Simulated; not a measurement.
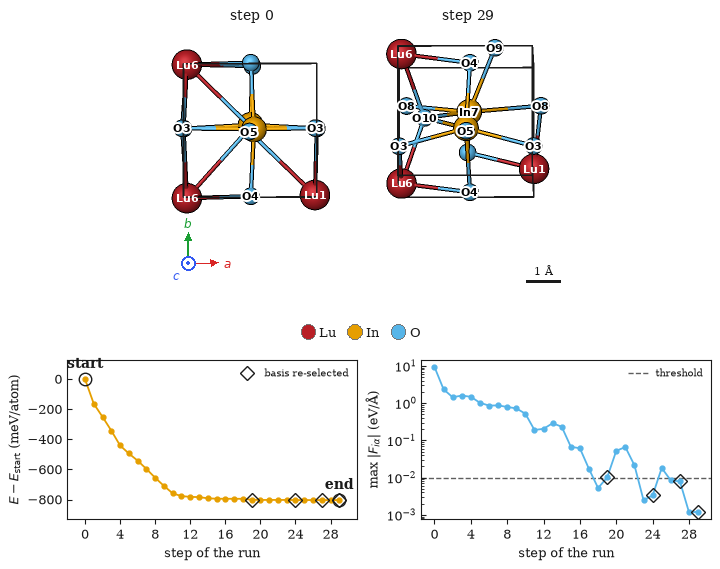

First and last geometry of a relaxation of solid LuInO₃ (built on the cubic perovskite type), with the history of the run. A ball-and-stick model of the cell of the calculation, reduced to other axes, seen along the c axis. Lengths and directions refer to the drawn axes.

Case: shaken.

Level of theory: DFT, PBEsol, plane waves, PAW. Settings: plane-wave cutoff 420 eV; k-point mesh 2 × 4 × 4; occupations fermi dirac; smearing width 0.05 eV; no spin polarisation; cell and atoms relaxed; force threshold 0.01 eV/Å; at most 120 steps.

### Did the run converge, and what did it change?

It converged. The largest move relative to the cell is that of an O atom, 1.29 Å roughly along −a. Largest moves by element: O 1.29 Å, Lu 0.91 Å, In 0.42 Å. The volume changes by +4.4 %, with a 4.011 → 4.044 Å (+0.8 %), b 4.017 → 3.908 Å (−2.7 %), c 8.095 → 8.727 Å (+7.8 %), α 89.9° → 80.8°, β 89.4° → 90.0°. Among the contacts that change: Lu–O 2.926 → 4.687 Å, Lu–O 2.941 → 4.397 Å, Lu–O 2.865 → 4.288 Å, Lu–O 2.886 → 4.020 Å. Near contacts open, among them: Lu–O (2.79 → 3.84 Å), Lu–O (2.81 → 3.94 Å), Lu–O (2.86 → 4.29 Å), Lu–O (2.89 → 4.02 Å). Among the angles between lasting bonds that change: O–Lu–O 176.7° → 109.9°, O–In–O 90.9° → 154.8°, Lu–O–Lu 90.6° → 152.2°. The space group stays P1 (No. 1). Over 25 accepted moves (29 points after the start) the energy falls by 804 meV per atom. The largest force component goes from 9.4 to 0.0012 eV/Å. The pressure goes from 10.20 to 0.01 GPa. The SCF was repeated 4 times at an unchanged geometry on a basis and grid sized afresh for the cell, which shifted the energy by 6.6 meV per atom at most.

The PBEsol relaxation behind this (10 atoms in its input) took 6.9 min (wall time) on 2 threads of Arm Neoverse V1, with a peak memory of 0.57 GiB. The command was `dft run input.yaml --threads 2 --pin off --max-ram 2211MiB --backend cpu --events-out ev --progress --plain --runs-dir out`. The host was shared, so the time is rough. The program was a development build.
